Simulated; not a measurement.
**Run report: Ni, band-structure calculation**

The run: band-structure calculation of Ni (Pm-3m, 1 atom in the cell). Method and program: DFT, r2SCAN, PAW with the program's default frozen-core files, scalar-relativistic, spin-polarised.

It belongs to a series of runs on one base structure; here: functional r2scan, PAW files. Figures and captions count atoms from 1; the log counts them from 0 in places.

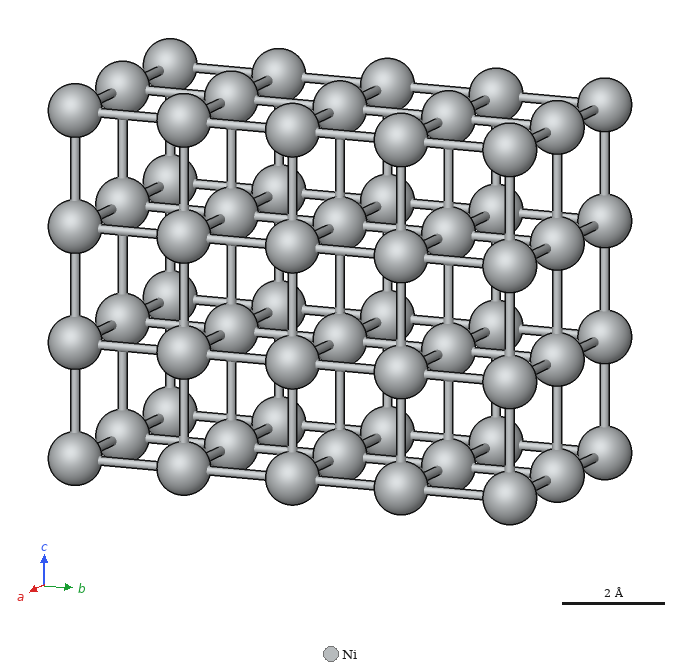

The structure (ball-and-stick view of the cell of the calculation, repeated 2 × 4 × 3, seen slightly off an axis).

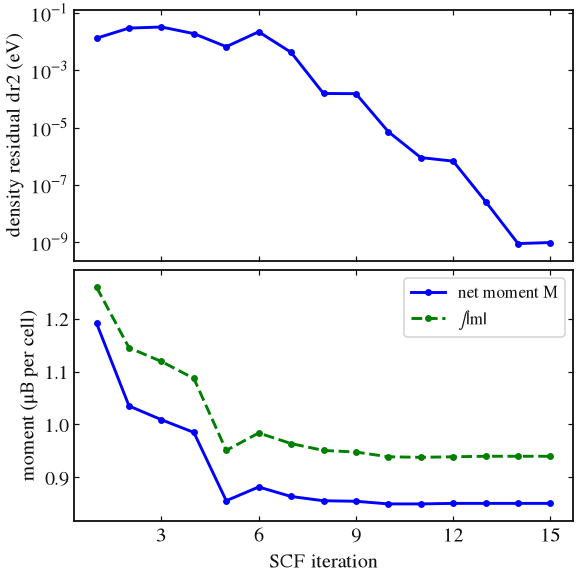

Convergence of the self-consistent field: density residual dr2 and magnetic moment against the SCF iteration. The residual falls unevenly and jumps up by a factor of two or more 2 times on the way down. The net moment goes from 1.2 to 0.9 μB per cell.

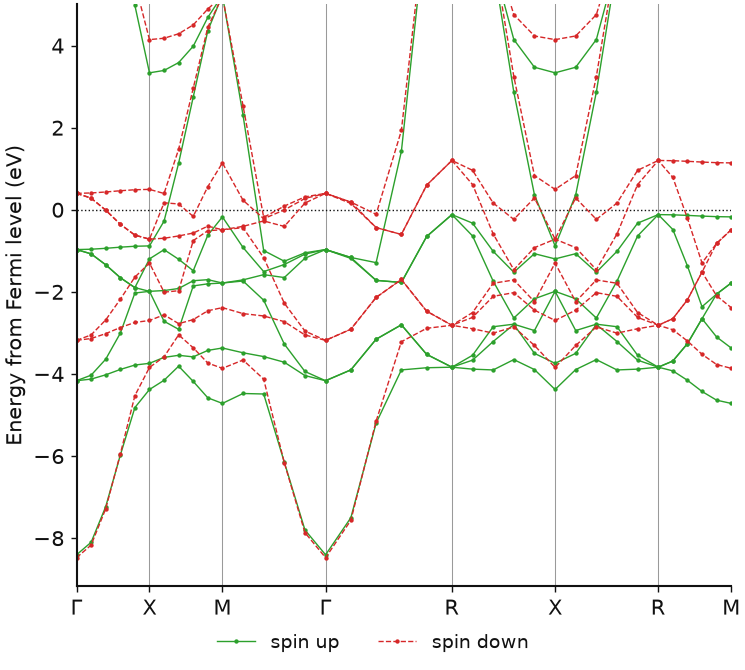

Band structure along Γ–X–M–Γ–R–X–R–M, with energies from the Fermi level. Bands cross the Fermi level: a metal at this level of theory.

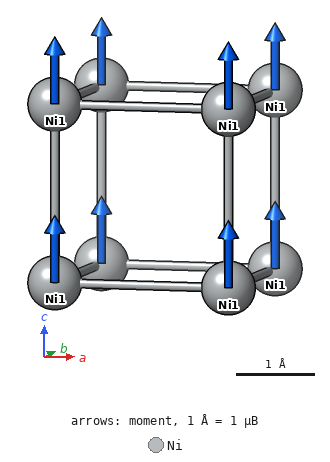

Magnetic moments of the sites as blue arrows (ball-and-stick view of the cell of the calculation, seen slightly off an axis; atoms are numbered from 1 in the order of the input); small moments hardly show. The run is collinear, so the axis drawn is arbitrary. Site moments: Ni1 (0.89 μB). They are counted near the atoms and needn't add up to the moment of the cell.

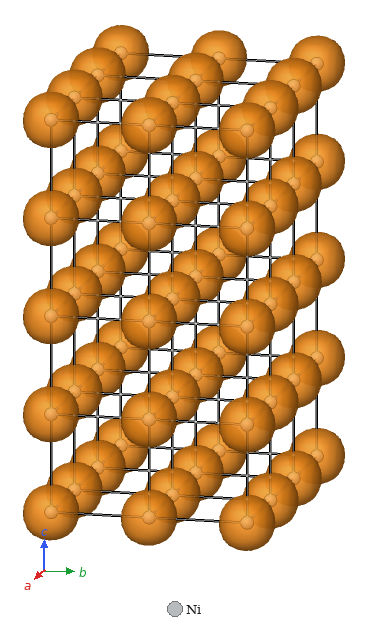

Isosurface of the magnetisation density (up minus down) at +0.15 e/Å³ (orange), seen slightly off an axis. Sticks mark near contacts. The outline is the cell set on symmetry axes. The cell of the calculation (1 atoms) carries 0.9 μB net. In a PAW calculation such maps are meaningful between the atoms, not at the nuclei.

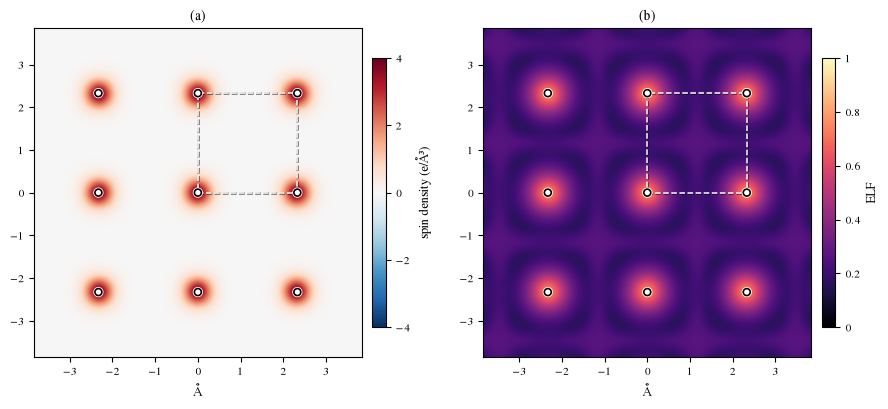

(a) spin density (up minus down); (b) electron localisation function on the (100) plane of the conventional cell. Circles mark the nuclei in the plane (Ni). The plane passes through Ni nuclei. Ni–Ni (2.33 Å): the ELF is about 0.20 at the midpoint; no shared electron pair. The strong features right at Ni lie inside the PAW spheres (semicore, d or f shells) and say nothing about bonding. The cell of the calculation (1 atoms) carries 0.9 μB net.

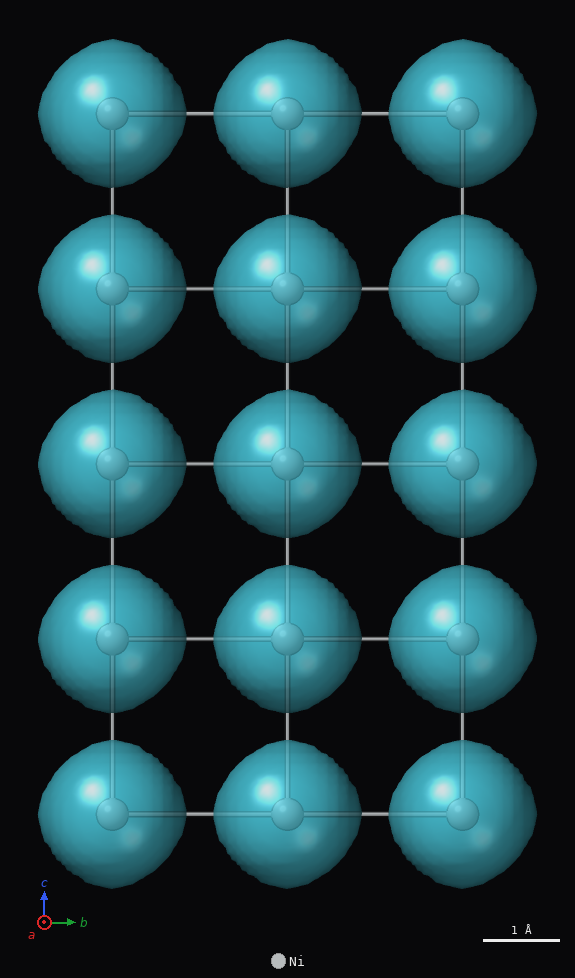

Isosurface of the valence electron density at 0.5 e/Å³ (cyan), seen along the a axis. Sticks mark near contacts. The outline is the cell set on symmetry axes. At this value the density breaks into separate islands; it holds about 90 % of the electrons treated as valence (semicore included). It is pinched off along the Ni–Ni (2.33 Å) contacts. On the grid the lowest density along these lines, outside the cores, is 0.37 e/Å³ (Ni–Ni, 2.33 Å).

The input and output of the run follow.

The input:
```yaml
crystal:
  lattice:
    - [2.3292659376, 0.0, 0.0]
    - [0.0, 2.3292659376, 0.0]
    - [0.0, 0.0, 2.3292659376]
  atoms:
    - { symbol: Ni, position: [0.0, 0.0, 0.0], spin: 1.5 }
magnetization:
  spin_polarized: true
kpoints:
  mp_grid: { grid: [16, 16, 16] }
  band_path:
    path:
      - [0.0, 0.0, 0.0]
      - [0.0, 0.5, 0.0]
      - [0.5, 0.5, 0.0]
      - [0.0, 0.0, 0.0]
      - [0.5, 0.5, 0.5]
      - [0.0, 0.5, 0.0]
      - [0.5, 0.5, 0.5]
      - [0.5, 0.5, 0.0]
    npoints: 5
scf:
  occupations: { method: fermi_dirac, width: 0.05 }
hamiltonian:
  xc: r2scan
  pseudopotentials: { kind: paw }
output:
  forces: true
  stress: true
  eigenvalues: true
  efg: { contact_densities: true }
  write_density: true
  write_potential: true
  elf: true
  volumetric_format: npy
```

Launch command:
```bash
dft run input.yaml --threads 1 --pin off --max-ram 3072MiB --backend cpu --events-out ev --progress --plain --runs-dir out
```

Log:
```
Engine: dft, x86_64-unknown-linux-gnu
Pseudopotentials: kind: paw
Pseudopotential: Ni, paw, valence charge 18, recommended cutoff 500 eV (meta_gga), Ni.paw
Functional definition: r2SCAN
  parameter k0 = 0.174
  parameter k1 = 0.065
  parameter a1 = 4.9479
  exchange = r2scan_x(k0 = k0, k1 = k1, a1 = a1)
  correlation = r2scan_c
Crystal: 1 atoms, lattice volume = 12.637 Å³
Basis set: ecut = 500 eV, 341 PW (Γ), exchange–correlation on 72×72×72 points (64 copies of the dense FFT grid, shifted against one another)
Bands: 14, of which v1, the nominal top of the filled ones, is band 9 counted from 1 (8 counted from 0)
Symmetry: 48 space group operations
Space group: Pm-3m (ITA 221), of the structure as read, at distance tolerance 2.3e-5 Å
Magnetic group: BNS 221.92 (UNI 1594), of the structure as read, at distance tolerance 2.3e-5 Å
k-points: 165 of 4096
Non-local potential: Ni, projectors of the file, l = 0: 3, l = 1: 2, l = 2: 3, l = 3: 1
PAW form: soft (Blöchl's): semilocal exchange-correlation on the pseudo side does not see the compensation charge
PAW frozen core: Ni, regenerated for the run's functional (the file was generated under x = pbe(κ = 0.804, μ = 0.2195149727645171), c = pbe(β = 0.06672455060314922))
PAW one-centre angular grid: Ni, 590 points (default); XC on 160 Gauss nodes
Initial density: superposition of atomic densities (chi_scale 0.1, normalization cell)
Starting moments: Σ|m| = 1.5 μB on 1 of 1 site
Initial wavefunctions: pseudopotential atomic-orbital guess
Functional: x = r2scan, c = r2scan; τ floored in thin density (d = 2e-4 eV/Å³)
iter 1 solved again at ethr=3.68e-4 eV; its pass at ethr=3.10e-3 eV (dr2=6.63e-2 eV) is discarded
SCF iter   1: F=—  HF=-5843.417423 eV  |F-HF|=—  |Δ(HF+E_count)|=         —  Δρ=1.97e-2 (↑1.97e-2 ↓1.68e-2)  dr2=1.31e-2  dr2_τ=4.55e-3  dr2_m=3.27e-2  M=1.191 μB ∫|m|=1.259 μB  β_m=1.00  ethr=3.68e-4  ⟨swp⟩=4.2  Hψ=35959  notcnv=0
Mixer restart at iter 1: flushing history
eigensolver tolerance schedule: the retry pair's looser diagonalisation over-reported the residual by 4.05 of it (diagonalisation noise at 1.21 of the residual, at the tolerance the schedule requests for it); recorded, not acted on — ethr = c·dr2/N_el stays at c = 1.0e-1
preconditioner: auto → none  [metal: Δε(μ)=0.007 eV  Ē_g=16.048 eV  σ=0.050 eV  W_gap=0.03  n_scr=6 (ndim 8)  ℏωp=33.0 eV  f_vac=0.000  D(μ)=2.27/eV (n_scr^D=32)  sad-step TF]
SCF iter   2: F=—  HF=-5843.635348 eV  |F-HF|=—  |Δ(HF+E_count)|=         —  Δρ=2.68e-2 (↑9.65e-3 ↓2.68e-2)  dr2=2.95e-2  dr2_τ=5.25e-4  dr2_m=3.39e-2  M=1.035 μB ∫|m|=1.145 μB  β_m=1.00  ethr=7.29e-5  ⟨swp⟩=4.5  Hψ=13877  notcnv=0  defer=22
Mixer restart at iter 2: flushing history
SCF iter   3: F=—  HF=-5843.934308 eV  |F-HF|=—  |Δ(HF+E_count)|=   2.99e-1  Δρ=1.40e-2 (↑6.79e-3 ↓1.40e-2)  dr2=3.22e-2  dr2_τ=1.39e-4  dr2_m=1.80e-3  M=1.009 μB ∫|m|=1.119 μB  β_m=1.00  ethr=7.29e-5  ⟨swp⟩=2.9  Hψ=11663  notcnv=0  defer=130  κ⁻¹=1.0e0(r=1)
SCF iter   4: F=—  HF=-5844.186592 eV  |F-HF|=—  |Δ(HF+E_count)|=   2.52e-1  Δρ=1.10e-2 (↑3.95e-3 ↓1.10e-2)  dr2=1.89e-2  dr2_τ=1.07e-4  dr2_m=1.65e-3  M=0.985 μB ∫|m|=1.087 μB  β_m=1.00  ethr=7.29e-5  ⟨swp⟩=3.0  Hψ=8936  notcnv=0  defer=130  κ⁻¹=9.5e-2(r=2)
SCF iter   5: F=—  HF=-5844.500456 eV  |F-HF|=—  |Δ(HF+E_count)|=   3.14e-1  Δρ=1.05e-2 (↑5.42e-3 ↓1.05e-2)  dr2=6.62e-3  dr2_τ=4.73e-5  dr2_m=6.25e-3  M=0.856 μB ∫|m|=0.951 μB  β_m=1.00  ethr=7.29e-5  ⟨swp⟩=3.1  Hψ=10755  notcnv=0  defer=130  κ⁻¹=8.1e-3(r=3)
SCF iter   6: F=—  HF=-5844.472674 eV  |F-HF|=—  |Δ(HF+E_count)|=   2.78e-2  Δρ=1.98e-2 (↑7.07e-3 ↓1.98e-2)  dr2=2.19e-2  dr2_τ=1.14e-4  dr2_m=1.94e-2  M=0.882 μB ∫|m|=0.984 μB  β_m=1.00  ethr=3.68e-5  ⟨swp⟩=2.7  Hψ=10460  notcnv=0  defer=148  κ⁻¹=2.6e-3(r=4)
SCF iter   7: F=—  HF=-5844.484894 eV  |F-HF|=—  |Δ(HF+E_count)|=   1.22e-2  Δρ=6.74e-3 (↑1.28e-3 ↓6.74e-3)  dr2=4.19e-3  dr2_τ=7.77e-6  dr2_m=1.23e-3  M=0.864 μB ∫|m|=0.964 μB  β_m=1.00  ethr=3.68e-5  ⟨swp⟩=2.5  Hψ=7921  notcnv=0  defer=152  κ⁻¹=4.9e-4(r=5)
SCF iter   8: F=—  HF=-5844.501152 eV  |F-HF|=—  |Δ(HF+E_count)|=   1.63e-2  Δρ=1.59e-3 (↑5.22e-4 ↓1.59e-3)  dr2=1.54e-4  dr2_τ=9.28e-7  dr2_m=7.85e-5  M=0.856 μB ∫|m|=0.951 μB  β_m=1.00  ethr=2.33e-5  ⟨swp⟩=2.1  Hψ=8853  notcnv=0  defer=152  κ⁻¹=2.5e-4(r=6)
SCF iter   9: F=—  HF=-5844.502688 eV  |F-HF|=—  |Δ(HF+E_count)|=   1.54e-3  Δρ=1.57e-3 (↑3.56e-4 ↓1.57e-3)  dr2=1.52e-4  dr2_τ=6.26e-7  dr2_m=7.94e-5  M=0.855 μB ∫|m|=0.948 μB  β_m=1.00  ethr=8.54e-7  ⟨swp⟩=2.0  Hψ=6539  notcnv=0  defer=152  κ⁻¹=2.2e-5(r=7)
SCF iter  10: F=—  HF=-5844.504491 eV  |F-HF|=—  |Δ(HF+E_count)|=   1.80e-3  Δρ=3.34e-4 (↑1.11e-4 ↓3.34e-4)  dr2=7.14e-6  dr2_τ=6.23e-8  dr2_m=4.48e-6  M=0.850 μB ∫|m|=0.939 μB  β_m=1.00  ethr=8.46e-7  ⟨swp⟩=2.0  Hψ=8770  notcnv=0  defer=152  κ⁻¹=4.6e-6(r=8)
SCF iter  11: F=—  HF=-5844.504484 eV  |F-HF|=—  |Δ(HF+E_count)|=   6.98e-6  Δρ=7.73e-5 (↑3.11e-5 ↓7.73e-5)  dr2=8.94e-7  dr2_τ=5.86e-9  dr2_m=6.78e-8  M=0.850 μB ∫|m|=0.938 μB  β_m=1.00  ethr=3.96e-8  ⟨swp⟩=1.8  Hψ=5972  notcnv=0  defer=152  κ⁻¹=2.3e-6(r=8)
SCF iter  12: F=—  HF=-5844.504512 eV  |F-HF|=—  |Δ(HF+E_count)|=   2.82e-5  Δρ=9.53e-5 (↑1.11e-5 ↓9.53e-5)  dr2=6.71e-7  dr2_τ=2.27e-9  dr2_m=2.88e-7  M=0.851 μB ∫|m|=0.939 μB  β_m=1.00  ethr=4.97e-9  ⟨swp⟩=2.0  Hψ=6362  notcnv=0  defer=152  κ⁻¹=8.5e-8(r=8)
SCF iter  13: F=—  HF=-5844.504554 eV  |F-HF|=—  |Δ(HF+E_count)|=   4.18e-5  Δρ=2.19e-5 (↑5.14e-6 ↓2.19e-5)  dr2=2.62e-8  dr2_τ=9.47e-11  dr2_m=1.96e-8  M=0.851 μB ∫|m|=0.940 μB  β_m=1.00  ethr=3.73e-9  ⟨swp⟩=2.5  Hψ=8444  notcnv=0  defer=152  κ⁻¹=4.0e-8(r=8)
SCF iter  14: F=—  HF=-5844.504555 eV  |F-HF|=—  |Δ(HF+E_count)|=   9.11e-7  Δρ=4.00e-6 (↑9.05e-7 ↓4.00e-6)  dr2=8.94e-10  dr2_τ=7.18e-12  dr2_m=5.28e-10  M=0.851 μB ∫|m|=0.940 μB  β_m=1.00  ethr=1.46e-10  ⟨swp⟩=2.6  Hψ=8310  notcnv=0  defer=152  κ⁻¹=2.2e-9(r=8)
SCF iter  15: F=-5844.504555 eV  HF=-5844.504555 eV  |F-HF|=2.25e-9  |Δ(HF+E_count)|=   1.31e-8  Δρ=2.02e-6 (↑1.24e-6 ↓2.02e-6)  dr2=9.69e-10  dr2_τ=2.21e-12  dr2_m=1.91e-11  M=0.851 μB ∫|m|=0.940 μB  ethr=4.96e-12  ⟨swp⟩=7.4  Hψ=26564  notcnv=0
SCF 1 converged in 15 iterations: F = -5844.504555 eV  dr2 = 9.69e-10
  greatest PAW one-centre occupation: 1.002 electrons in one spin orbital (limit 2), on the Ni atom at site 0 (counted from 0), in its partial waves of l = 1
this state was not tested for a lower state beside it, because the mixer in use, unlike msr1, does not test its closes by its own steps (another_mixer; see scf.mixing.algorithm and scf.lower_state_search)
NSCF: frozen V_eff on 36 k-points
SCF converged after 15 iterations
Magnetization: 0.8510 μB (9.4255 up, 8.5745 down)
Absolute magnetization: 0.9408 μB (∫|ρ↑−ρ↓|, with the PAW one-centre terms)
Spin contamination: 0.0117 ħ² per cell (⟨S²⟩ above its minimum at these occupations)
Per-site moments (μB) at R_I (Å): [(0.8933293288242745, 0.9608221992599999)]
Free energy (F): -5844.504555 eV
Harris-Foulkes:  -5844.504555 eV  (|F-HF|=2.25e-9)
Internal energy: -5844.490162 eV  (E = F + TS)
E sigma→0 (E₀):  -5844.497358 eV
Entropy (-TS):   -0.014393 eV (-14.393 meV/atom)
Fermi energy:    14.957852 eV
--- Per-component energies (eV) ---
  E_band       = -361.683539
  E_kinetic    = 281.947823
  E_local      = -3793.044266  (includes V_loc(G=0)·N_el)
  E_nonlocal   = 644.307859
  E_hartree    = 1589.085007
  E_xc         = -77.454192
  E_vxc        = -114.944691  (∫ρ·V_xc dr)
  E_paw        = -1647.500162  (= ΣΔE_a)
  E_vpaw       = -566.660118  (= ΣTr[D̂ρ^β])
  E_aug_tail   = 0.000229  (compensation charges beyond the density's cutoff)
  E_vtau       = 8.542092  (kinetic-family band-sum trace: ∫τ·v_τ [+ j·A + Jᵃ·Aᵃ] dr)
  E_ewald      = -2841.532390
  E_core_change = -0.300069  (= ΣΔE_core)
  E_smearing   = -0.014393  (= −TS)
  E_closure    = 0.000000  (closes the sum)
  Σ components = -5844.504555   (vs F -5844.504555, Δ=0.00e0)
--- Forces (eV/Å), atoms counted from 1 ---
  atom   1  Ni     0.00000000     0.00000000    -0.00000000
  max |Σ_I F_I| component: 2.70e-33 eV/Å
--- Stress (GPa, compression-positive) ---
       -4.602993       0.000000       0.000000
        0.000000      -4.602993       0.000000
        0.000000       0.000000      -4.602993
  P = ⅓ Tr σ = -4.6030 GPa (-46.030 kbar)
--- PAW observables at the nuclei: V_zz in 10²¹ V/m², potentials from the cell's mean, atoms counted from 1 ---
  atom   1  Ni V_zz =    +0.000000   η = 0.0000   by run symmetry: forbidden
            electrostatic potential = -3573.187736 V   contact ρ = 130285.105601 e/Å³   contact ρ_s (e/Å³): all electrons -0.864591, valence +1.641324
--- Band table (eV; the first three rows and the last of 330) ---
  k-point 0 ↑: bands = ["-92.5705", "-51.3542", "-51.3542", "-51.3542", "6.5506", "10.7919", "10.7919", "13.9871", "13.9871", "13.9871", "34.9665", "34.9665", "34.9665", "38.4869"]
  k-point 1 ↑: bands = ["-92.5695", "-51.3632", "-51.3534", "-51.3534", "6.6703", "10.8076", "10.8451", "13.9451", "13.9451", "13.9904", "33.2804", "35.1263", "35.1263", "38.5212"]
  k-point 2 ↑: bands = ["-92.5665", "-51.3890", "-51.3513", "-51.3513", "7.0229", "10.8523", "11.0013", "13.8272", "13.8272", "14.0001", "30.5558", "35.5934", "35.5934", "38.6237"]
  k-point 164 ↓: bands = ["-91.0727", "-50.1484", "-50.1484", "-50.1484", "12.1427", "12.1427", "12.1427", "16.1579", "16.1579", "27.0991", "27.0991", "27.0991", "29.3027", "32.5060"]
```

File rho_z.tsv:
```
# z_ang	rho[e/angstrom^3]	rho_spin[e/angstrom^3]
# format = dft-planar-average/11
# lattice	2.329265938	0.000000000	0.000000000
# lattice	0.000000000	2.329265938	0.000000000
# lattice	0.000000000	0.000000000	2.329265938
# sites	1
# site	28	0.000000000	0.000000000	0.000000000
0.000000	4.513631e0	2.495608e-1
0.129404	3.970696e0	2.177549e-1
0.258807	2.760708e0	1.463746e-1
0.388211	1.615579e0	7.899240e-2
0.517615	8.771995e-1	3.625468e-2
0.647018	4.917558e-1	1.367027e-2
0.776422	3.118324e-1	2.074751e-3
0.905826	2.348889e-1	-3.738113e-3
1.035229	2.029986e-1	-6.460158e-3
1.164633	1.932677e-1	-7.310287e-3
1.294037	2.029986e-1	-6.460158e-3
1.423440	2.348889e-1	-3.738113e-3
1.552844	3.118324e-1	2.074751e-3
1.682248	4.917558e-1	1.367027e-2
1.811651	8.771995e-1	3.625468e-2
1.941055	1.615579e0	7.899240e-2
2.070459	2.760708e0	1.463746e-1
2.199862	3.970696e0	2.177549e-1
```

File v_z.tsv:
```
# z_ang	v_es[eV]	v_tot_up[eV]	v_tot_dn[eV]
# format = dft-planar-average/11
# xc	r2scan
# density_cutoff_ev	2000
# datasets	Ni=:simpson_from_first_knot:soft:shift=0
# lattice	2.329265938	0.000000000	0.000000000
# lattice	0.000000000	2.329265938	0.000000000
# lattice	0.000000000	0.000000000	2.329265938
# sites	1
# site	28	0.000000000	0.000000000	0.000000000
0.000000	-5.256695e0	-2.060837e1	-2.068844e1
0.129404	-4.473076e0	-1.969693e1	-1.971177e1
0.258807	-2.213224e0	-1.694526e1	-1.696899e1
0.388211	1.243205e0	-1.262589e1	-1.254414e1
0.517615	5.420567e0	-7.270032e0	-7.228964e0
0.647018	9.632759e0	-1.936901e0	-1.903726e0
0.776422	1.313514e1	2.510342e0	2.439936e0
0.905826	1.537233e1	5.367799e0	5.219577e0
1.035229	1.639744e1	6.823294e0	6.509221e0
1.164633	1.668909e1	7.428538e0	6.710469e0
1.294037	1.639744e1	6.823294e0	6.509221e0
1.423440	1.537233e1	5.367799e0	5.219577e0
1.552844	1.313514e1	2.510342e0	2.439936e0
1.682248	9.632759e0	-1.936901e0	-1.903726e0
1.811651	5.420567e0	-7.270032e0	-7.228964e0
1.941055	1.243205e0	-1.262589e1	-1.254414e1
2.070459	-2.213224e0	-1.694526e1	-1.696899e1
2.199862	-4.473076e0	-1.969693e1	-1.971177e1
```

Results in brief:

```csv
quantity,value
outcome,converged
space group (tolerance 0.01 Å),Pm-3m (221)
electrons treated,18
free energy,−5844.5046 eV
Fermi energy,14.958 eV
net moment of the cell,0.85 μB
integrated absolute moment,0.94 μB
pressure,−4.60 GPa
field gradient V_zz (10²¹ V/m²),zero at all sites
electronic character,metal
largest force (length of the vector),under 0.001 eV/Å
hardware,"1 thread of an x86-64 CPU, shared host"
wall time,14 s
peak memory,0.53 GiB
```

The program warns: no lower state was ruled out.
